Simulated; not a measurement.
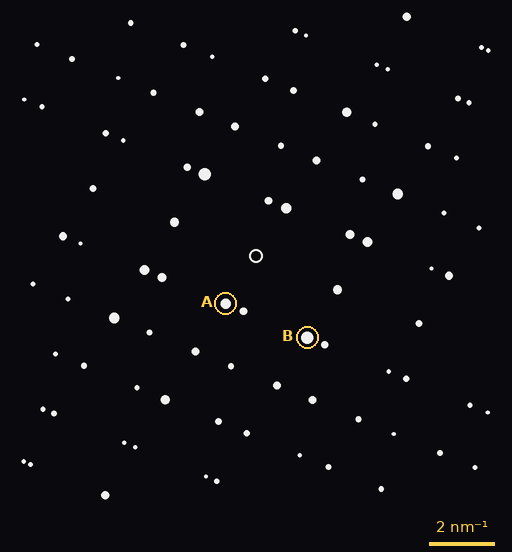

Simulated selected-area electron diffraction pattern (200 kV, kinematic approximation, thin crystal, B = 1 Å² for all atoms). Two individuals of a reflection twin are superposed (a geometric construction: whether this twin forms is not tested; the second individual is smaller and so fainter). Crystal: PaI3, space group Ama2 (No. 40), a = 9.50 Å, b = 9.35 Å, c = 7.14 Å, zone axis [111]. Structure: coordinates from a relaxation at fixed volume with the program, DFT PBE, scalar-relativistic, plane waves, PAW; the starting structure was generated, so it need not be a known form of this composition.

In the first individual spot A is 0 -1 1 and spot B is 2 -2 0.

Question: Find the twin plane.

Answer: (2-1-1). The spot positions of the combined pattern are mirror-symmetric about the row through 2 -1 -1 (d = 3.642 Å), which both individuals share, while a single individual has only symmetry 2 without that mirror line. Friedel's law adds a mirror line at right angles, along which no low-index reflection lies.

Question: Which other reflections coincide?

Answer: Within the frame only the reflections of the common row coincide.

The PBE fixed-volume relaxation behind this (8 atoms in its input) needed 3.4 min of wall time on 4 threads (processor not recorded). The program was a development build.
